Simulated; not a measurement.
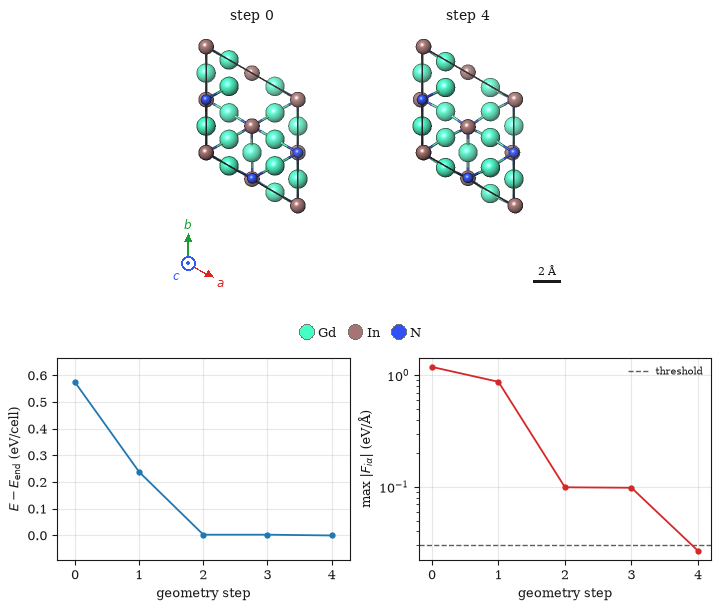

First and last geometry of a relaxation of a defect cell of composition Gd$_{11}$In$_{4}$N$_{4}$, with the history of the run. The picture is a ball-and-stick view of the cell of the calculation, seen along the c axis.

Atoms near the defect were shaken at random by about 0.03 Å in each direction, so part of the fall in energy undoes that.

All numbers below come from an electronic-structure code, DFT PBE, scalar-relativistic, plane waves, PAW. (plane-wave cutoff 420 eV; k-point mesh 3 × 3 × 3; occupations gaussian; smearing width 0.05 eV; collinear spin; atoms relaxed in a fixed cell; force threshold 0.03 eV/Å; at most 40 steps)

Read the history and describe the run.

It converged. After 4 geometry steps the energy has fallen by 0.575 eV per cell of the calculation. The largest force component goes from 1.2 to 0.027 eV/Å. The largest moves, 0.15 Å, are those of Gd atoms. By element the largest moves are Gd 0.15 Å, In 0.11 Å, N 0.11 Å. The cell stays as it was. Near-neighbour distances that change, for instance: Gd–Gd 3.455 → 3.592 Å, Gd–In 3.455 → 3.346 Å, Gd–N 2.438 → 2.332 Å, Gd–Gd 3.455 → 3.544 Å. Bond angles that change, for instance: Gd–N–Gd 178.9° → 168.1°, Gd–N–Gd 177.9° → 168.1°, Gd–N–Gd 177.2° → 168.1°. Cost: 2.9 min on 8 threads of Intel(R) Xeon(R) 6975P-C (Granite Rapids), on a shared host, peak memory 5.1 GiB.

Limits of the set-up: the periodic images lie only 8.5 Å apart, so the values are limited by the cell's size.
